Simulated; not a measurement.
## Energy of Rh along an even scaling of the cell

System: Rh (P6₃/mmc, 2 atoms in the cell).
Method: DFT, PBEsol, plane waves (420 eV) with PAW, scalar-relativistic, no spin polarisation.

The 5 runs differ only in the geometry, by an even scaling of the cell at fixed fractional positions.

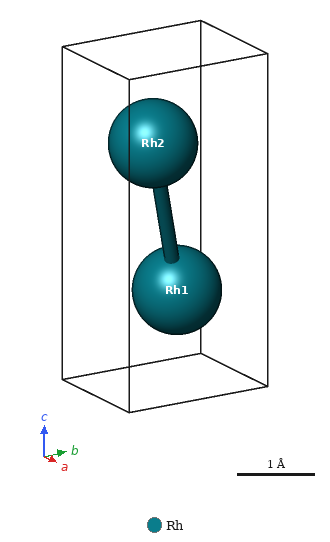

Figure 1. The structure of run 3 (ball-and-stick view of the cell of the calculation, seen slightly off an axis; atoms are numbered from 1 in the order of the input).

**Input of run 3**
```yaml
crystal:
  lattice:
    - [2.7240781876, 0.0, 0.0]
    - [-1.3620390938, 2.3591209123, 0.0]
    - [0.0, 0.0, 4.3940064017]
  atoms:
    - { symbol: Rh, position: [0.3333333333, 0.6666666667, 0.25] }
    - { symbol: Rh, position: [0.6666666667, 0.3333333333, 0.75] }
hamiltonian:
  xc: pbesol
  pseudopotentials:
    kind: paw
    paw:
      Rh: "pseudopotentials/Rh.paw"
basis:
  ecutwfc: 420
  fft_grid_basis: typed
kpoints:
  mp_grid: { grid: [15, 15, 8], shift: [0, 0, 0] }
magnetization:
  spin_polarized: false
scf:
  occupations: { method: fermi_dirac, width: 0.1 }
  lower_state_search: "off"
output:
  stress: true
```

Run 2 differs from it as follows:
```diff
-    - [2.7240781876, 0.0, 0.0]
-    - [-1.3620390938, 2.3591209123, 0.0]
-    - [0.0, 0.0, 4.3940064017]
+    - [2.6523583524, 0.0, 0.0]
+    - [-1.3261791762, 2.2970097131, 0.0]
+    - [0.0, 0.0, 4.2783205098]
```

**Results, with one run withheld**

| run | volume per atom (Å³) | free energy per atom, from the lowest run given (meV) | pressure (GPa) |
| --- | --- | --- | --- |
| 1 | 12.490 | 74.37 | 29.85 |
| 2 | 13.033 | ? | ? |
| 3 | 14.119 | 0.00 | −10.34 |
| 4 | 14.662 | 49.19 | −18.35 |
| 5 | 15.205 | 122.33 | −24.54 |

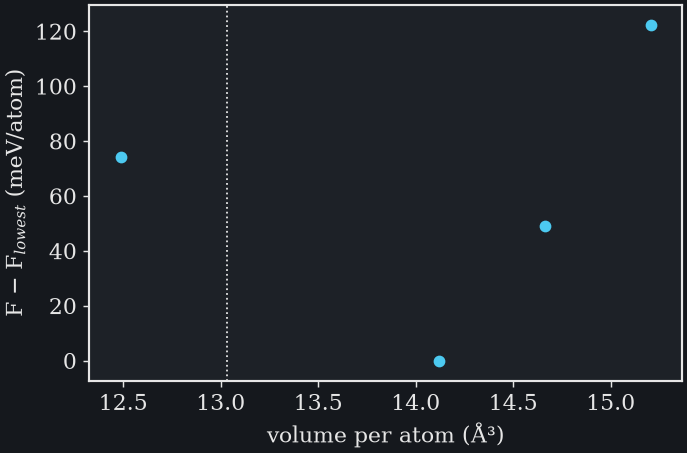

Figure 2. Free energy per atom of the runs given; the dotted line marks run 2.

Estimate the energy of run 2 from the others.

A quadratic polynomial in V^(−2/3) (the Birch–Murnaghan form), fitted to the 4 runs given, misses them by at most 0.62 meV per atom. With x = V^(−2/3) − 0.17170 Å⁻², it reads F = −3.3104 − 6725.8 x + 8.7092e+05 x² (meV per atom). At run 2 it gives 5.52 meV per atom, and the run itself gives 2.78. The slope of the fit gives a pressure −dF/dV of 12.90 GPa there, and the run prints 13.08 GPa. The two needn't agree exactly: the fit is approximate, and the printed stress carries an error of its own. The fit has its minimum at 13.594 Å³ per atom, where V d²F/dV² gives 281 GPa. Cell shape and fractional positions are held, so this is the stiffness under even scaling; the relaxed bulk modulus wasn't computed.

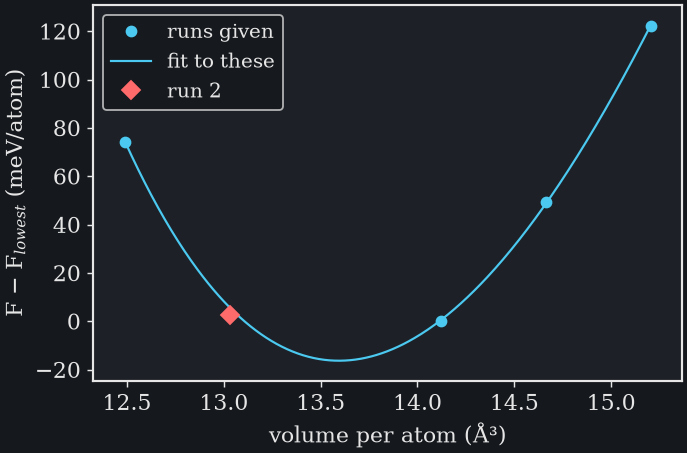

Figure 3. The fit and the withheld run.

**Output, shortened to warnings, some set-up lines, iterations and results (run 2)**
```
Warning: [file] the record states the generating functional pbe (its physics header spells it `PBE`), which answers neither for hamiltonian.xc's functional nor for the pbesol family's — results may be inconsistent (PPs are generated against a specific XC)
Basis set: ecut = 420 eV, 537 PW (Γ)
Symmetry: 24 space group operations
k-points: 135 of 1800
Initial density: superposition of atomic densities (neutral atoms: chi_scale 0, normalization atom), corrected by the library's trained network
[...]
SCF iter   1: F=—  HF=-12677.426675 eV  |F-HF|=—  |Δ(HF+E_count)|=         —  Δρ=1.34e-2  dr2=2.67e-2  ethr=1.77e-3  ⟨swp⟩=4.8  Hψ=11062  notcnv=0
SCF iter   2: F=—  HF=-12677.422964 eV  |F-HF|=—  |Δ(HF+E_count)|=   3.71e-3  Δρ=7.01e-3  dr2=7.23e-3  ethr=7.86e-5  ⟨swp⟩=1.7  Hψ=4746  notcnv=0
SCF iter   3: F=—  HF=-12677.421036 eV  |F-HF|=—  |Δ(HF+E_count)|=   1.93e-3  Δρ=4.44e-4  dr2=1.79e-5  ethr=2.13e-5  ⟨swp⟩=2.0  Hψ=3989  notcnv=0
SCF iter   4: F=—  HF=-12677.421057 eV  |F-HF|=—  |Δ(HF+E_count)|=   2.11e-5  Δρ=7.89e-5  dr2=3.60e-7  ethr=5.27e-8  ⟨swp⟩=2.4  Hψ=4947  notcnv=0
SCF iter   5: F=-12677.421057 eV  HF=-12677.421057 eV  |F-HF|=1.08e-8  |Δ(HF+E_count)|=   2.36e-8  Δρ=1.33e-5  dr2=1.78e-8  ethr=1.06e-9  ⟨swp⟩=2.3  Hψ=5286  notcnv=0
SCF iter   6: F=-12677.421057 eV  HF=-12677.421057 eV  |F-HF|=8.04e-10  |Δ(HF+E_count)|=   4.22e-9  Δρ=3.86e-6  dr2=1.31e-9  ethr=5.25e-11  ⟨swp⟩=1.8  Hψ=9616  notcnv=0
SCF 1 converged in 6 iterations: F = -12677.421057 eV  dr2 = 1.31e-9
SCF converged after 6 iterations
Free energy (F): -12677.421057 eV
Harris-Foulkes:  -12677.421057 eV  (|F-HF|=8.04e-10)
Internal energy: -12677.321894 eV  (E = F + TS)
E sigma→0 (E₀):  -12677.371476 eV
Entropy (-TS):   -0.099163 eV (-49.582 meV/atom)
Fermi energy:    23.921534 eV
--- Per-component energies (eV) ---
  E_band       = -127.786634
  E_kinetic    = 1150.561174
  E_local      = -2997.270609  (includes V_loc(G=0)·N_el)
  E_nonlocal   = 712.872270
  E_hartree    = 1053.785550
  E_xc         = -442.799024
  E_vxc        = -558.036778  (∫ρ·V_xc dr)
  E_paw        = -7047.846319  (= ΣΔE_a)
  E_vpaw       = -543.485852  (= ΣTr[D̂ρ^β])
  E_aug_tail   = 0.001604  (compensation charges beyond the density's cutoff)
  E_ewald      = -5107.178940
  E_core_change = 0.552399  (= ΣΔE_core)
  E_smearing   = -0.099163  (= −TS)
  E_closure    = -0.000000  (closes the sum)
  Σ components = -12677.421057   (vs F -12677.421057, Δ=0.00e0)
--- Stress (GPa, compression-positive) ---
       13.083796      -0.000000       0.000000
        0.000000      13.083796       0.000000
        0.000000       0.000000      13.063683
  P = ⅓ Tr σ = 13.0771 GPa (130.771 kbar)
```

Warnings of the run: the PAW datasets were made with another functional.

Timing: 5 timed runs behind this (PBEsol equation of state; inputs of 2 atoms) needed 1.8 to 2.4 s of wall time each (median 1.9 s), on 2 threads of Arm Neoverse V1. The hosts were shared, and the program was a development build.
